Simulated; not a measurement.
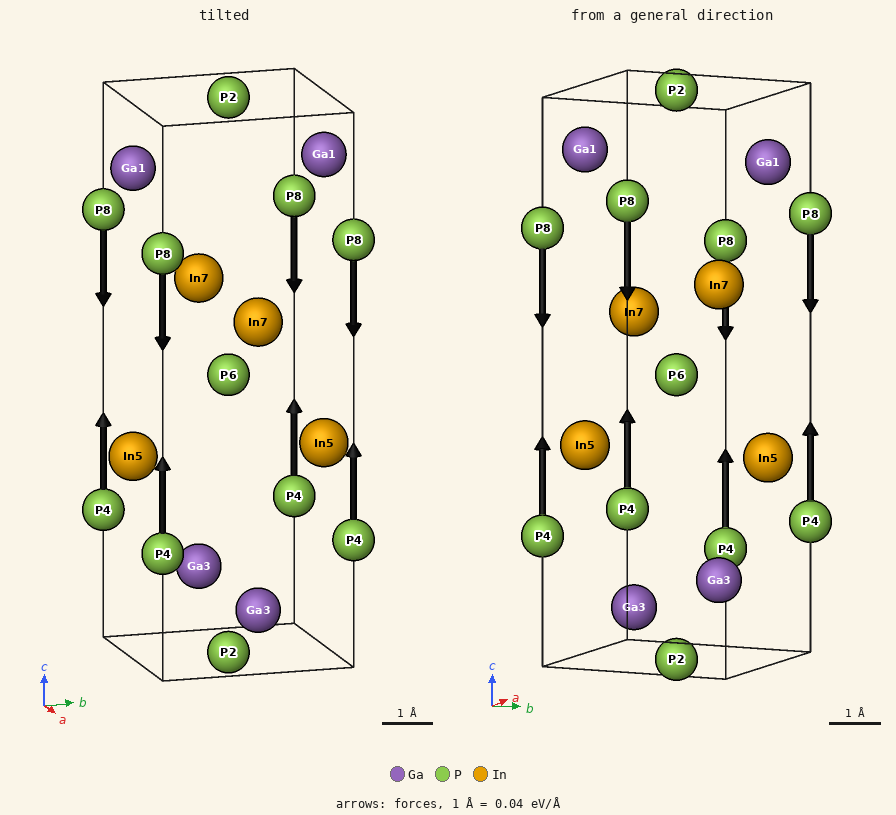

Structure drawing (spheres-only), viewed slightly off an axis and from a general direction. The wireframe shows the simulation cell. The arrows are the computed forces on the atoms.

System: InGaP$_{2}$. Level of theory and settings: DFT, PBE0, plane waves, PAW, a cutoff energy of 420 eV, Brillouin-zone sampling on a 4×4×2 mesh, no spin polarisation.

Question: Is the structure at a minimum of the energy?

Answer: No. The atoms still feel forces of up to about 0.065 eV/Å, above a usual threshold of 0.01 to 0.03 eV/Å.

Question: On which atom is the force largest?

Answer: P4 and P8, about 0.065 eV/Å.

Starting structure: a structure type filled with these elements by a generator (whether the compound takes this form wasn't checked). Earlier steps of the study, as a rule a relaxation of our own, may have changed the cell and positions, so they can lie some per cent off the listed ones. It was run through an electronic-structure code as a DFT input.

Cost: the PBE0 single point behind this (8 atoms in its input) took 1.9 min of wall time on 4 threads of Arm Neoverse V2, with a peak memory of 2.8 GiB. The host was shared, and the program was a development build.
